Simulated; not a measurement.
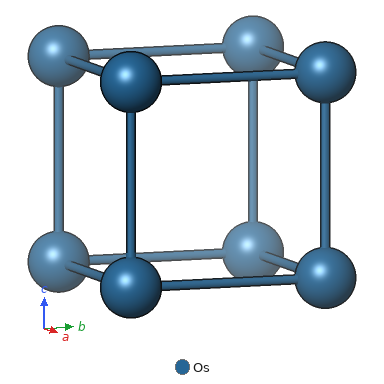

System: Os, space group Pm-3m (No. 221). The picture shows the conventional cell.

Structure:
```
CELL_PARAMETERS angstrom
2.59764 0.00000 0.00000
0.00000 2.59764 0.00000
0.00000 0.00000 2.59764
ATOMIC_POSITIONS crystal
Os 0.00000 0.00000 0.00000
```

One of the inputs:
```
crystal:
  lattice:
    - [2.5625371407, 0.0, 0.0]
    - [0.0, 2.5625371407, 0.0]
    - [0.0, 0.0, 2.5625371407]
  atoms:
    - { symbol: Os, position: [0.0, 0.0, 0.0] }
hamiltonian:
  xc: blyp
  pseudopotentials:
    kind: paw
    paw:
      Os: "pseudopotentials/Os.paw"
basis:
  ecutwfc: 420
  fft_grid_basis: typed
kpoints:
  mp_grid: { grid: [14, 14, 14], shift: [0, 0, 0] }
magnetization:
  spin_polarized: false
scf:
  occupations: { method: fermi_dirac, width: 0.1 }
  lower_state_search: "off"
output:
  stress: true
```

Launched with:
```bash
dft run input.yaml --threads 2 --pin off --max-ram 5120MiB --backend cpu --events-out ev --progress --plain --runs-dir out
```

Calculation: plane-wave DFT, scalar-relativistic PAW made under PBE with cores redone for the functional, no dispersion; the given relaxed cell is scaled uniformly, energy at zero smearing counts from the unscaled cell, pressure at the given Fermi-Dirac smearing is positive in compression. Level: BLYP, no spin polarisation.

wave cutoff 420 eV; smearing width 0.1 eV; k mesh 14×14×14.

V(given) is 17.53 Å³/atom.

What does the calculation give for the energy change per atom and pressure against V/V(given)? The V/V(given) takes the values 0.88, 0.92, 0.96, 1.00, 1.04, 1.08, 1.12.

A third-order Birch–Murnaghan fit gives V0 = 17.54 Å³/atom, B0 = 234 GPa and B′ = 4.7. The energy change per atom is 238 meV at V/V(given) 0.88 and 147 meV at 1.12; the lowest computed point is at V/V(given) 1.00 (0 meV), in a single well. The pressure falls from 41.01 GPa at V/V(given) 0.88 to −19.89 GPa at 1.12, and changes sign near 1.00.

```tsv
V/V(given)	energy change per atom (meV)	pressure (GPa)
0.88	238	41.01
0.92	98	24.29
0.96	23	10.99
1.00	0	0.41
1.04	19	-8.00
1.08	70	-14.65
1.12	147	-19.89
```

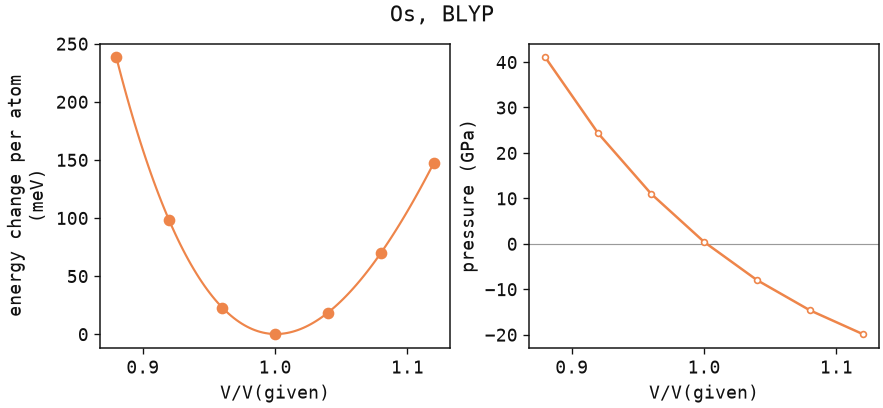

Run times: 7 timed runs behind this (BLYP equation of state) took 0.76 to 1.1 s of wall time each (median 0.82 s), on 2 threads of Intel Xeon Platinum 8488C (Sapphire Rapids). The hosts were shared, and the program was a development build.
